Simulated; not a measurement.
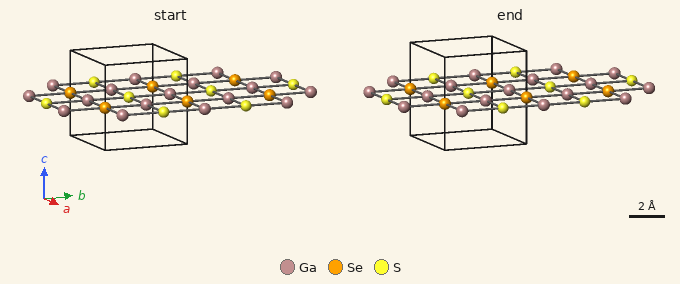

The structure of crystalline Ga₂SeS (a generated structure, set up in P4/mmm) before (left) and after (right) a relaxation, at one scale.

Style: ball-and-stick. Shown: the cell of the calculation, repeated 1 × 2 × 1 with one cell outlined, slightly off an axis.

Theory: DFT PBE, scalar-relativistic, plane waves, PAW. Set-up: plane-wave cutoff 420 eV; k-point mesh 10 × 10 × 10; occupations gaussian; smearing width 0.1 eV; no spin polarisation; cell and atoms relaxed; force threshold 0.01 eV/Å; at most 80 steps.

Summarise the run.

Answer. The energy falls by 13.2 meV per cell of the calculation in 6 accepted moves (7 points after the start). All forces vanish by symmetry, so only the cell relaxes. Pressure: −0.68 GPa at the start and 0.01 GPa at the end. The SCF was repeated once at an unchanged geometry on a basis and grid sized afresh for the cell, which shifted the energy by 1.3 meV per cell of the calculation at most. The atoms keep their places relative to the cell (all moves are under 0.005 Å). The volume changes by +7.6 %, with a = b 5.185 → 5.147 Å (−0.7 %), c 5.027 → 5.490 Å (+9.2 %). Among the contacts that change: Ga–Se 2.593 → 2.573 Å, Ga–S 2.593 → 2.573 Å. The space group stays P4/mmm (No. 123).

Timing: the PBE cell relaxation behind this (4 atoms in its input) needed 2.4 min (wall time) on one thread of Intel Xeon 6975P-C (Granite Rapids), with a peak memory of 0.72 GiB. The command was `dft run input.yaml --threads 1 --pin off --max-ram 2560MiB --backend cpu --events-out ev --progress --plain --runs-dir out`. The host was shared, and the program was a development build.
